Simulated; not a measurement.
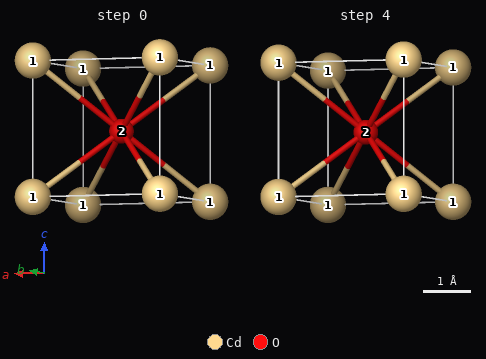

The structure of crystalline CdO (built on the CsCl type) before (left) and after (right) a relaxation, at one scale.

Style: ball-and-stick. Shown: the cell of the calculation, from a free direction.

These are results of an electronic-structure code, DFT, r2SCAN, plane waves, PAW, not measurements.

Input file:
```yaml
crystal:
  lattice:
    - [2.9328958559, 0.0, 0.0]
    - [0.0, 2.9328958559, 0.0]
    - [0.0, 0.0, 2.9328958559]
  atoms:
    - { symbol: Cd, position: [0.0, 0.0, 0.0] }
    - { symbol: O, position: [0.5, 0.5, 0.5] }
kpoints:
  mp_grid: { grid: [8, 8, 8] }
hamiltonian:
  xc: r2scan
scf:
  occupations: { method: fermi_dirac, width: 0.02 }
relax:
  f_tol: 0.005
  cell: {}
output:
  write_density: true
  write_potential: true
  elf: true
  volumetric_format: npy
```

Launched with:
```bash
dft run input.yaml --threads 2 --pin off --max-ram 2211MiB --backend cpu --events-out ev --progress --plain --runs-dir out
```

**Summarise the run.**

Over 3 accepted moves (4 points after the start) the energy falls by 23.2 meV per cell of the calculation. All forces vanish by symmetry, so only the cell relaxes. Pressure: −6.31 GPa at the start and −0.01 GPa at the end. The SCF was repeated once at an unchanged geometry on a basis and grid sized afresh for the cell, which shifted the energy by 0.9 meV per cell of the calculation at most. No atom moves by more than 0.005 Å relative to the cell. Cell: a = b = c 2.933 → 2.889 Å (−1.5 %). Volume −4.5 %. Some distances before and after: Cd1–O2 2.540 → 2.502 Å. The space group stays Pm-3m (No. 221).

Cost: the r2SCAN relaxation behind this (2 atoms in its input) needed 6.7 s of wall time on 2 threads of Arm Neoverse V1. The host was shared, and the program was a development build.
